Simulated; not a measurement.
Ti₂Co

```xyz
24
Lattice="-0.2262 -0.0160 -6.7347 -0.4503 7.1355 0.0160 7.1445 -0.4503 0.2262" Properties=species:S:1:pos:R:3 pbc="T T T"
Ti    3.8017    0.2596   -5.4433
Ti   -0.0196    4.0325   -5.9266
Ti    0.6715    0.9587   -2.7954
Co    4.5661    4.2582   -2.7057
Ti    3.8499    5.8028   -1.0296
Co    0.3680    2.5101   -0.9400
Ti    0.5958    6.6072   -5.1774
Ti    4.4107    2.4963   -3.9163
Co    2.2134    5.1151   -6.1770
Ti    6.4324    0.9965   -5.3090
Co    6.6086    5.3718   -3.0629
Ti    2.5525    3.2382   -1.6277
Ti    2.2842    0.8268   -0.5750
Co    5.8980    4.1804   -0.7690
Ti    5.1094   -0.1991   -3.2115
Ti    2.4727    5.0728   -3.7491
Co    6.6101   -0.4122   -0.5194
Co    3.7873    2.9676   -6.2158
Co    2.9974    0.5331   -2.9298
Ti   -0.0832    3.5466   -3.1667
Ti    0.9126    5.5355   -1.3967
Ti    5.1302    1.6699   -1.1041
Ti    4.9553    5.1198   -5.2823
Ti    1.8919    2.3933   -5.0106
```

Space group P1; a generated structure, not necessarily the stable one; the program warned that a starting moment wasn't kept; spin-polarised, but the moments vanished.

These are results of an electronic-structure code, DFT PBEsol, scalar-relativistic, plane waves, PAW, not measurements.

What will maps of the valence pseudo-density and electron localisation function show?

Ti–Ti (2.58 Å): ρ is about 0.25 e/Å³ halfway; the ELF is about 0.15 at the midpoint: no localised pair shows between them.

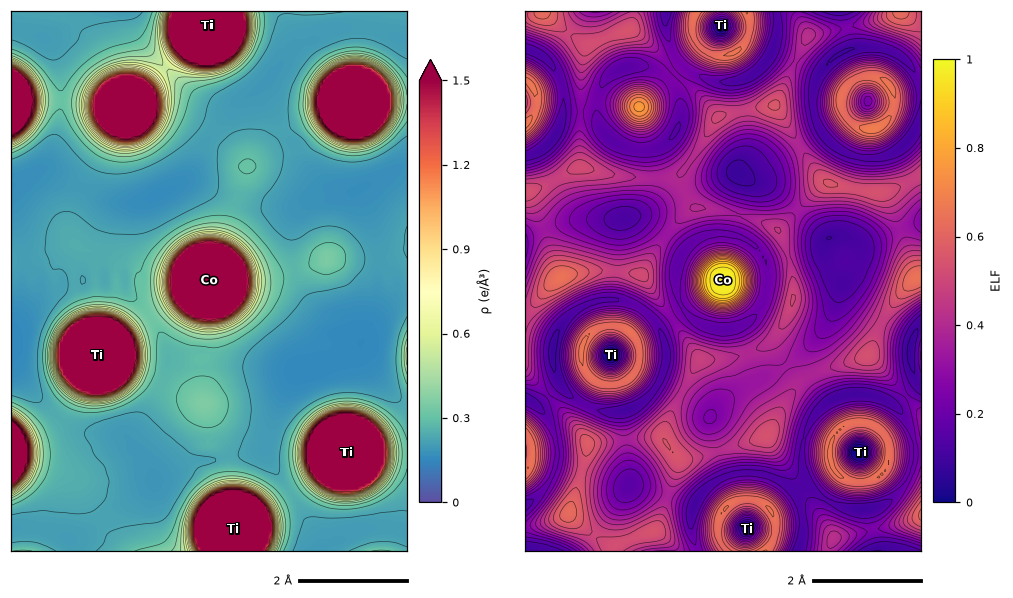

Computed valence pseudo-density and electron localisation function on the (011̄) plane of the conventional cell, in this order. Atoms just off the plane (Ti, 0.3 Å away and Co, 0.4 Å away) can leave unmarked features too.

The density is the valence pseudo-density of a PAW calculation; it isn't the true density close to the nuclei.

Cost: the PBEsol single point behind this (24 atoms in its input) took 4.6 min (wall time) on 4 threads of AMD EPYC 9R45 (Zen 5), with a peak memory of 3.8 GiB. Launch command: `dft run input.yaml --threads 4 --pin off --max-ram 9216MiB --backend cpu --events-out ev --progress --plain --runs-dir out`. The host was shared, so the time is rough. The program was a development build.
